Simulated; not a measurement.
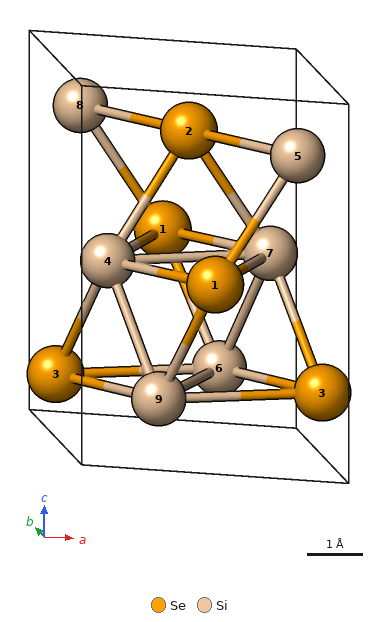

Figure 1. The input geometry (ball-and-stick view of the cell of the calculation, seen slightly off an axis; atoms are numbered from 1 in the order of the input). Near neighbours in the crystal (not all of them lie inside the picture): Se has 10 Si at 2.81 to 3.05 Å; Si has 5 Se at 2.81 to 3.05 Å and 5 Si at 2.76 to 3.05 Å.

# Band-structure calculation of Si2Se

The run: band-structure calculation of Si2Se (P6₂22, 9 atoms in the cell). Method and program: DFT with r2SCAN, PAW plane waves, no spin polarisation.

The structure is a generated one, with these elements put on the sites of a known structure type; it need not be a known phase. Figures and captions count atoms from 1; the log counts them from 0 in places.

Input
```yaml
crystal:
  lattice:
    - [5.171985, 0.0, 0.0]
    - [-2.585993, 4.479075, 0.0]
    - [0.0, 0.0, 7.074855]
  atoms:
    - { symbol: Se, position: [0.5, 0.0, 0.5] }
    - { symbol: Se, position: [0.5, 0.5, 0.83333] }
    - { symbol: Se, position: [0.0, 0.5, 0.16667] }
    - { symbol: Si, position: [0.1599, 0.3198, 0.5] }
    - { symbol: Si, position: [0.8401, 0.1599, 0.83333] }
    - { symbol: Si, position: [0.6802, 0.8401, 0.16667] }
    - { symbol: Si, position: [0.8401, 0.6802, 0.5] }
    - { symbol: Si, position: [0.1599, 0.8401, 0.83333] }
    - { symbol: Si, position: [0.3198, 0.1599, 0.16667] }
  symmetry: { tolerance: 0.0003 }
kpoints:
  mp_grid: { grid: [6, 6, 4], shift: [0, 0, 0] }
  band_path:
    path:
      - [0.0, 0.0, 0.0]
      - [0.5, 0.0, 0.0]
      - [0.33333333, 0.33333333, 0.0]
      - [0.0, 0.0, 0.0]
      - [0.0, 0.0, 0.5]
      - [0.5, 0.0, 0.5]
      - [0.33333333, 0.33333333, 0.5]
      - [0.0, 0.0, 0.5]
      - [0.5, 0.0, 0.5]
      - [0.5, 0.0, 0.0]
      - [0.33333333, 0.33333333, 0.5]
    npoints: 7
magnetization:
  spin_polarized: false
scf:
  occupations: { method: methfessel_paxton, width: 0.1102 }
  lower_state_search: "off"
  max_iter: 200
hamiltonian:
  pseudopotentials: { kind: paw }
  xc: r2scan
basis:
  ecutwfc: 500
  fft_grid_basis: typed
output:
  forces: true
  stress: true
  eigenvalues: true
  bader: true
  populations: true
  elf: true
  write_potential: true
  volumetric_format: npy
  dos:
    e_range: [-12, 8]
    de: 0.05
    projected: { site_lists: { Se: [Se], Si: [Si] } }
  write_density: true
checkpoint:
  read: saved_state
```

Run as:
```bash
dft run input.yaml --threads 1 --pin off --max-ram 2560MiB --backend cpu --events-out ev --progress --plain --runs-dir out
```

What the program printed
```
Warning: the atoms were moved onto the symmetric positions of the space group found under crystal.symmetry.tolerance 3.0e-4 (fractional; no operation is sought that the atoms, as they stand in a round, miss by more than twice it, and no atom is moved by as much as it), and the run uses the moved positions. Before a round's move an operation carried an atom to 4.72e-5 Å from where it should land, the largest such distance. Atom 1 (counting from 0) moved farthest, by 2.36e-5 Å; the longest move in fractions of the cell, of whichever atom, is 0.01 of the tolerance, in 1 round. To run the atoms as typed, lower crystal.symmetry.tolerance until the operations that they miss are no longer found, or set crystal.symmetry.detect: false (a key that needs symmetry detection or time reversal refuses this as the deck is read). The positions used, in the order of the run's atom list: position: [0.5, 0.0, 0.5]; position: [0.5, 0.5, 0.8333333333333334]; position: [0.0, 0.5, 0.16666666666666669]; position: [0.1599, 0.3198, 0.5]; position: [0.8401, 0.1599, 0.8333333333333334]; position: [0.6802, 0.8401, 0.16666666666666669]; position: [0.8401, 0.6802, 0.5]; position: [0.1599, 0.8401, 0.8333333333333334]; position: [0.3198, 0.1599, 0.16666666666666669]; The lattice was moved too: crystal.lattice misses the space group found at crystal.symmetry.tolerance 3.0e-4 in a digit that the deck types, which is why this is a warning: making the lattice exact moves one of its numbers by a whole unit of that number's last typed decimal, or more. The operation that it misses by the most changes a squared length by the fraction 1.89e-6. The run uses the lattice that is a stretch of the typed one, with no rotation, onto the one that keeps every operation to a double's rounding (on a very oblique basis the stretch itself rounds by more); the deck's lattice vector that moved farthest moved by 2.67e-6 Å. To run the lattice as typed, set crystal.symmetry.tolerance under 2.23e-7, the least fraction by which an operation that the lattice misses changes a squared length (the same key also sets how far an atom may lie from its image, so lowering it can lose operations that the atoms keep only within it), or set crystal.symmetry.detect: false, as for the atoms. crystal.lattice made exact, in Å and degrees: [[5.171987656971214, 2.886751345110003e-7, 0.0], [-2.585994078485607, 4.47907255465906, 0.0], [0.0, 0.0, 7.074855]]. Pasted over the deck's crystal.lattice, beside positions in fractional coordinates, it runs the same cell (given as lengths and angles, that cell in the form's own orientation, a rigid turn of the misfit's size from the one run here, for which a checkpoint.post_process_only pass over this run's state can be refused: where this run relaxes nothing, give such a pass this deck's own crystal.lattice, as typed; behind a relaxation, as crystal.lattice, the state's own cell, identity.cell in its checkpoint.json), and a matrix so pasted ends this notice, except on a very skew basis of the lattice, where the rounding of the pasted numbers themselves can read as a misfit: the cell is then moved again, and that move is told again. The lattice as run is in this notice's lattice.as_run_ang field (Run.prep()["deck_notices"] in Python, the deck_notice line of an events file, deck_notices of dft run --dry-run=json, or deck_notices in record.json in the deck's checkpoint.write directory).
Engine: dft, x86_64-unknown-linux-gnu
Pseudopotentials: kind: paw
Pseudopotential: Se, paw, valence charge 16, recommended cutoff 500 eV (meta_gga), Se.paw
Pseudopotential: Si, paw, valence charge 4, recommended cutoff 500 eV (meta_gga), Si.paw
Functional definition: r2SCAN
  parameter k0 = 0.174
  parameter k1 = 0.065
  parameter a1 = 4.9479
  exchange = r2scan_x(k0 = k0, k1 = k1, a1 = a1)
  correlation = r2scan_c
Crystal: 9 atoms, lattice volume = 163.894 Å³
Basis set: ecut = 500 eV, 4129 PW (Γ), exchange–correlation on 160×160×216 points (64 copies of the dense FFT grid, shifted against one another)
Bands: 45, of which v1, the nominal top of the filled ones, is band 36 counted from 1 (35 counted from 0)
Symmetry: 12 space group operations
Space group: P6222 (ITA 180), of the structure as read, at distance tolerance 1.6e-3 Å
k-points: 21 of 144 (time reversal used)
Non-local potential: Se, projectors of the file, l = 0: 2, l = 1: 2, l = 2: 3, l = 3: 1
Non-local potential: Si, projectors of the file, l = 0: 2, l = 1: 2, l = 2: 2
PAW form: soft (Blöchl's): semilocal exchange-correlation on the pseudo side does not see the compensation charge
PAW frozen core: Se, regenerated for the run's functional (the file was generated under x = pbe(κ = 0.804, μ = 0.2195149727645171), c = pbe(β = 0.06672455060314922))
PAW frozen core: Si, regenerated for the run's functional (the file was generated under x = pbe(κ = 0.804, μ = 0.2195149727645171), c = pbe(β = 0.06672455060314922))
PAW one-centre angular grid: Se, 590 points (default); XC on 160 Gauss nodes
PAW one-centre angular grid: Si, 302 points (default); XC on 160 Gauss nodes
Initial density: read from a saved state, or passed on in memory by an earlier SCF of this step, an earlier step, the calling program or the single point that the run made first
Initial wavefunctions: pseudopotential atomic-orbital guess
Functional: x = r2scan, c = r2scan; τ floored in thin density (d = 2e-4 eV/Å³)
iter 1 solved again at ethr=1.31e-5 eV; its pass at ethr=3.10e-3 eV (dr2=9.41e-3 eV) is discarded
SCF iter   1: F=—  HF=-20261.653409 eV  |F-HF|=—  |Δ(HF+E_count)|=         —  Δρ=1.83e-3  dr2=9.39e-3  dr2_τ=1.55e-4  ethr=1.31e-5  ⟨swp⟩=1.7  Hψ=4925  notcnv=0
preconditioner: auto → Kerker (q_TF=auto, 2.379 Å⁻¹)  [metal: Δε(μ)=0.035 eV  Ē_g=8.183 eV  σ=0.110 eV  W_gap=0.26  n_scr=34 (ndim 8)  ℏωp=18.8 eV  f_vac=0.000  D(μ)=7.05/eV (n_scr^D=54)]
SCF iter   2: F=—  HF=-20261.652161 eV  |F-HF|=—  |Δ(HF+E_count)|=   1.25e-3  S|Δr|=    0.00e0  Δρ=1.02e-3  dr2=2.80e-3  dr2_τ=2.26e-5  ethr=1.30e-5  ⟨swp⟩=1.1  Hψ=954  notcnv=0
SCF iter   3: F=—  HF=-20261.651799 eV  |F-HF|=—  |Δ(HF+E_count)|=   3.62e-4  S|Δr|=    0.00e0  Δρ=2.63e-4  dr2=2.13e-4  dr2_τ=5.30e-6  ethr=3.89e-6  ⟨swp⟩=3.0  Hψ=1818  notcnv=0
SCF iter   4: F=—  HF=-20261.651772 eV  |F-HF|=—  |Δ(HF+E_count)|=   2.70e-5  S|Δr|=    0.00e0  Δρ=1.41e-4  dr2=4.07e-5  dr2_τ=2.32e-7  ethr=2.96e-7  ⟨swp⟩=2.0  Hψ=1705  notcnv=0
SCF iter   5: F=—  HF=-20261.651840 eV  |F-HF|=—  |Δ(HF+E_count)|=   6.84e-5  S|Δr|=    0.00e0  Δρ=3.42e-5  dr2=2.09e-6  dr2_τ=1.74e-8  ethr=5.65e-8  ⟨swp⟩=2.0  Hψ=1330  notcnv=0
SCF iter   6: F=-20261.651843 eV  HF=-20261.651843 eV  |F-HF|=1.06e-7  |Δ(HF+E_count)|=   2.28e-6  S|Δr|=    0.00e0  Δρ=7.29e-6  dr2=8.30e-8  dr2_τ=5.87e-10  ethr=1.39e-10  ⟨swp⟩=7.7  Hψ=6428  notcnv=0
SCF 1 converged in 6 iterations: F = -20261.651843 eV  dr2 = 8.30e-8
  greatest PAW one-centre occupation: 1.000 electrons in one spin orbital (limit 2), on the Se atom at site 2 (counted from 0), in its partial waves of l = 2
NSCF: frozen V_eff on 71 k-points
SCF converged after 6 iterations
Stability not checked: this state was not tested for a lower state beside it, because cold or Methfessel-Paxton smearing, or corrected tetrahedra, fill the levels in a way that the test cannot read (fill_not_monotonic; see scf.lower_state_search)
Free energy (F): -20261.651843 eV
Harris-Foulkes:  -20261.651843 eV  (|F-HF|=1.06e-7)
Internal energy: -20261.644247 eV  (E = F + TS)
E sigma→0 (E₀):  -20261.649944 eV
Entropy (-TS):   -0.007595 eV (-0.844 meV/atom)
Fermi energy:    9.660636 eV
--- Per-component energies (eV) ---
  E_band       = -1036.501485
  E_kinetic    = 581.758987
  E_local      = -8008.292628  (includes V_loc(G=0)·N_el)
  E_nonlocal   = -1633.865977
  E_hartree    = 3999.600760
  E_xc         = -599.374968
  E_vxc        = -613.142771  (∫ρ·V_xc dr)
  E_paw        = -8887.342440  (= ΣΔE_a)
  E_vpaw       = 608.650815  (= ΣTr[D̂ρ^β])
  E_aug_tail   = -0.000573  (compensation charges beyond the density's cutoff)
  E_vtau       = 29.184356  (kinetic-family band-sum trace: ∫τ·v_τ [+ j·A + Jᵃ·Aᵃ] dr)
  E_ewald      = -5708.374499
  E_core_change = -5.752909  (= ΣΔE_core)
  E_smearing   = -0.007595  (= −TS)
  E_closure    = 0.000000  (closes the sum)
  Σ components = -20261.651843   (vs F -20261.651843, Δ=0.00e0)
--- Forces (eV/Å), atoms counted from 1 ---
  atom   1  Se     0.00000000    -0.00000000     0.00000000
  atom   2  Se    -0.00000000     0.00000000     0.00000000
  atom   3  Se     0.00000000    -0.00000000    -0.00000000
  atom   4  Si     0.00000001    -0.19354597     0.00000000
  atom   5  Si     0.16761573    -0.09677298    -0.00000000
  atom   6  Si     0.16761572     0.09677299    -0.00000000
  atom   7  Si    -0.00000001     0.19354597     0.00000000
  atom   8  Si    -0.16761573     0.09677298    -0.00000000
  atom   9  Si    -0.16761572    -0.09677299    -0.00000000
  max |Σ_I F_I| component: 1.59e-16 eV/Å
--- Stress (GPa, compression-positive) ---
       -0.377453      -0.000000       0.000000
       -0.000000      -0.377453      -0.000000
        0.000000       0.000000      -3.026894
  P = ⅓ Tr σ = -1.2606 GPa (-12.606 kbar)
--- Band table (eV; the first three rows and the last of 21) ---
  k-point 0: bands = ["-39.5136", "-39.5128", "-39.5128", "-39.5123", "-39.5123", "-39.5123", "-39.4792", "-39.4792", "-39.4787", "-39.4787", "-39.4782", "-39.4774", "-39.4672", "-39.4672", "-39.4671", "-6.2382", "-4.4023", "-4.4023", "0.6817", "0.6817", "1.1313", "2.5745", "2.5745", "3.8332", "4.8488", "5.2450", "5.4243", "5.4243", "5.7384", "5.8169", "5.8169", "6.3737", "6.5611", "6.5611", "7.0957", "7.0957", "7.8033", "7.8033", "12.0246", "12.1596", "12.7546", "12.7546", "13.7071", "13.7071", "14.6379"]
  k-point 1: bands = ["-39.5136", "-39.5131", "-39.5126", "-39.5123", "-39.5123", "-39.5123", "-39.4796", "-39.4788", "-39.4786", "-39.4785", "-39.4782", "-39.4776", "-39.4672", "-39.4672", "-39.4671", "-6.0945", "-5.0697", "-3.8969", "0.4918", "0.9837", "1.4498", "2.7257", "2.7622", "3.9276", "4.2384", "4.3102", "4.5634", "4.9187", "5.3129", "5.7515", "5.8465", "6.7413", "7.0910", "7.3120", "7.4048", "7.5617", "8.4714", "10.0986", "10.9858", "11.1494", "11.2240", "11.8362", "12.7509", "14.0134", "14.3958"]
  k-point 2: bands = ["-39.5134", "-39.5134", "-39.5126", "-39.5123", "-39.5123", "-39.5123", "-39.4798", "-39.4789", "-39.4784", "-39.4784", "-39.4780", "-39.4780", "-39.4672", "-39.4672", "-39.4672", "-5.6824", "-5.6824", "-3.7155", "0.6775", "0.6775", "2.7619", "2.9306", "3.0120", "3.2895", "3.2895", "3.6791", "4.5441", "4.5441", "5.0819", "5.0819", "5.3136", "8.0948", "8.2397", "8.2397", "8.4357", "8.4357", "9.1070", "9.1070", "9.5618", "10.3343", "10.3343", "11.6104", "13.6477", "13.6975", "13.6975"]
  k-point 20: bands = ["-39.5134", "-39.5130", "-39.5130", "-39.5123", "-39.5122", "-39.5122", "-39.4792", "-39.4792", "-39.4784", "-39.4783", "-39.4783", "-39.4780", "-39.4672", "-39.4672", "-39.4671", "-5.0060", "-4.6192", "-4.6192", "-0.8611", "-0.8611", "-0.5521", "2.6042", "2.6042", "3.9676", "4.7205", "4.7205", "5.1197", "5.9044", "5.9749", "5.9749", "6.5164", "7.0317", "7.0317", "9.4854", "9.4854", "9.7196", "9.7197", "11.8489", "11.8489", "12.5341", "12.9953", "12.9953", "13.2099", "13.2099", "13.3223"]
--- Löwdin populations: 9 sites ---
  site symbol       q [e]
     0     Se     16.0561
     1     Se     16.0561
     2     Se     16.0561
     3     Si      3.8631
     4     Si      3.8631
     5     Si      3.8631
     6     Si      3.8631
     7     Si      3.8631
     8     Si      3.8631
  spilling = 0.009071 (of n_electrons = 72.000000)
--- Bader charges: 9 sites ---
  site symbol  charge [e]  shift [e]
     0     Se     -0.6462     0.0010
     1     Se     -0.6462     0.0010
     2     Se     -0.6462     0.0010
     3     Si      0.3231     0.0005
     4     Si      0.3231     0.0005
     5     Si      0.3231     0.0005
     6     Si      0.3231     0.0005
     7     Si      0.3231     0.0005
     8     Si      0.3231     0.0005
  estimated error of the sums over rays = 4.9e-4 e
```

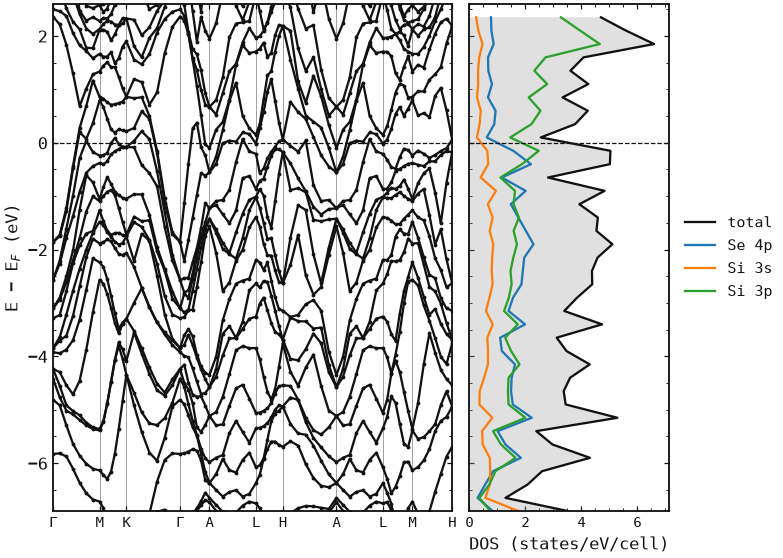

Figure 2. Band structure along Γ–M–K–Γ–A–L–H–A–L–M–H and density of states (projected on Löwdin-orthogonalised atomic shells), with energies from the Fermi level. Bands cross the Fermi level: a metal at this level of theory.

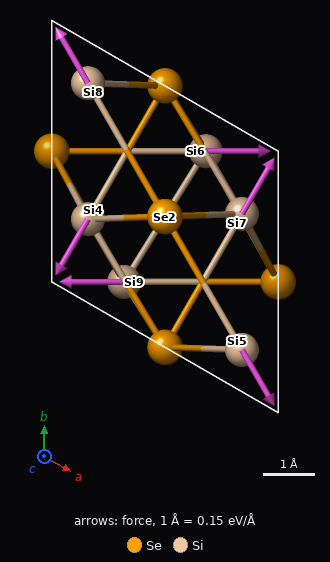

Figure 3. Forces on the atoms as pink arrows (ball-and-stick view of the cell of the calculation, along the c axis; atoms are numbered from 1 in the order of the input). The largest act on all 6 Si atoms (0.19 eV/Å). The geometry is not a stationary point of this energy.

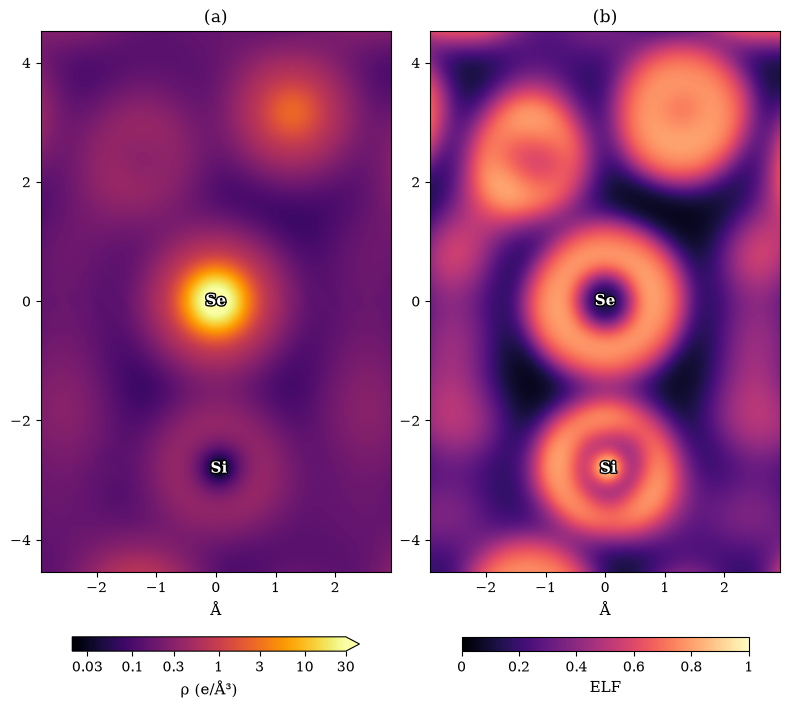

Figure 4. (a) valence electron density; (b) electron localisation function on the (101) plane of the conventional cell. The plane passes through Se and Si nuclei. Si–Se (2.81 Å): the density is about 0.27 e/Å³ at the midpoint; the ELF peaks at about 0.75 between the atoms. Away from the nuclei the density in this plane falls to 0.08 e/Å³ at its lowest. The plotted fields are those of the smooth pseudo-waves, so they aren't physical inside the PAW spheres.

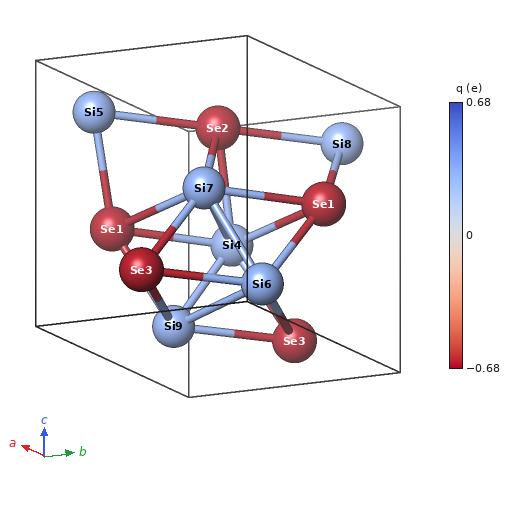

Figure 5. Bader charges, as the colour of each atom (ball-and-stick view of the cell of the calculation, seen at an oblique angle; atoms are numbered from 1 in the order of the input). By element: Se −0.65 and Si +0.32 e.

Key numbers

```json
{"quantity": "outcome", "value": "converged"}
{"quantity": "space group (tolerance 0.01 Å)", "value": "P6₂22 (180)"}
{"quantity": "electrons treated", "value": "72"}
{"quantity": "free energy", "value": "−20261.6518 eV"}
{"quantity": "Fermi energy", "value": "9.661 eV"}
{"quantity": "pressure", "value": "−1.26 GPa"}
{"quantity": "electronic character", "value": "metal"}
{"quantity": "largest force (length of the vector)", "value": "0.194 eV/Å"}
{"quantity": "hardware", "value": "1 thread of Intel Xeon (Granite Rapids), 64 GiB of memory available, shared host"}
{"quantity": "wall time", "value": "97 s"}
{"quantity": "peak memory", "value": "0.92 GiB"}
```

Notes

The program warns: the structure was made exactly symmetric.
